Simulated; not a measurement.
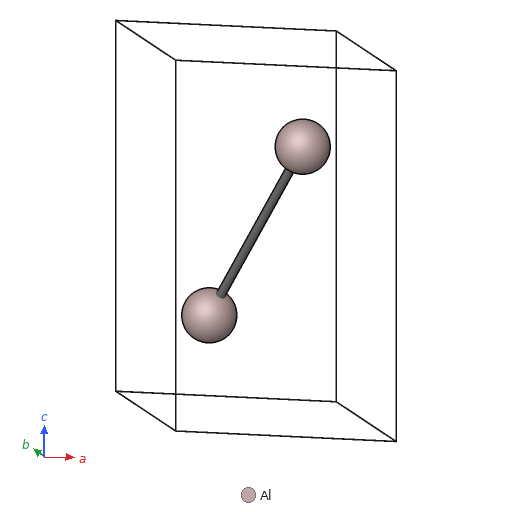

System: Al, space group P6_3/mmc (No. 194). The picture shows the cell.

Input file:
```
crystal:
  lattice:
    - [1.427397413, -2.4723140909, 0.0]
    - [1.427397413, 2.4723140909, 0.0]
    - [0.0, 0.0, 4.720902689]
  atoms:
    - { symbol: Al, position: [0.6666667142, 0.3333332858, 0.75] }
    - { symbol: Al, position: [0.3333332858, 0.6666667142, 0.25] }
basis:
  ecutwfc: 420
kpoints:
  mp_grid: { grid: [24, 24, 12] }
hamiltonian:
  xc: pbe
scf:
  occupations: { method: fermi_dirac, width: 0.15 }
output:
  eigenvalues: true
phonons:
  method: dfpt
  eigenvectors: true
  qmesh: [3, 3, 2]
  temperatures: { t_max: 1000, t_step: 100 }
  qpath:
    path:
      - [[0.0, 0.0, 0.0], [1.09e-06, 0.49999973, 0.0], [-0.3333317, 0.66666558, 0.0], [0.0, 0.0, 0.0], [0.0, 0.0, 0.5], [1.09e-06, 0.49999973, 0.5], [-0.3333317, 0.66666558, 0.5], [0.0, 0.0, 0.5]]
      - [[1.09e-06, 0.49999973, 0.5], [1.09e-06, 0.49999973, 0.0]]
      - [[-0.3333317, 0.66666558, 0.5], [-0.3333317, 0.66666558, 0.0]]
    npoints: 8
```

Run as:
```bash
dft run input.yaml --threads 1 --pin off --max-ram 2560MiB --backend cpu --events-out ev --progress --plain --runs-dir out
```

How it was computed, with an electronic-structure code: harmonic phonon frequencies at the irreducible points of a q mesh with atoms at rest in the given cell, q in fractions of the reciprocal cell vectors, no long-range term at q = 0, imaginary frequencies are negative, the first points where there are many; plane waves with PAW datasets. Level: PBE, no spin polarisation.

- wave cutoff: 420 eV
- k mesh: 24×24×12
- occupations: Fermi–Dirac
- smearing width: 0.15 eV
- pressure: 0 GPa
- phonon method: linear response
- q mesh: 3×3×2

Describe the result: the phonon frequencies at several wave vectors (in fractions of the reciprocal vectors of the given cell).

No frequency is imaginary, so the structure is stable to these displacements at the wave vectors computed. The highest mode among the wave vectors computed lies at 307.4 cm⁻¹, at (0 0 0).

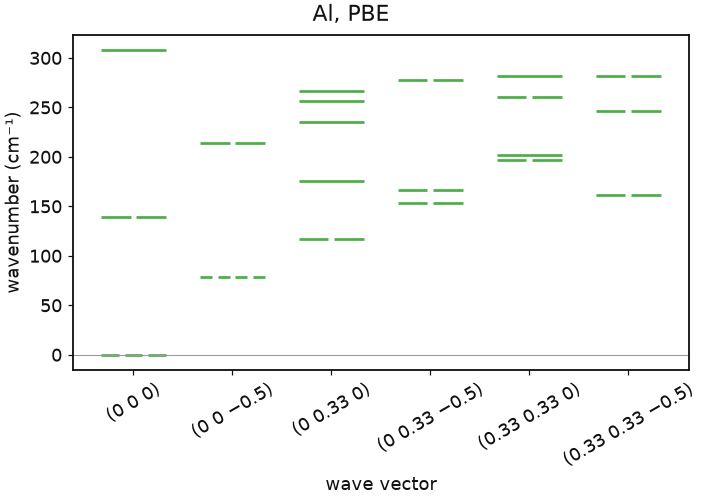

Imaginary frequencies are drawn as negative.

Note: metal sensitive to the k mesh; structure snapped to symmetry.

Time and hardware: the PBE phonon run behind this took 5 min of wall time on one thread of Arm Neoverse V2, with a peak memory of 1.8 GiB. The host was shared with other jobs. The program was a development build.
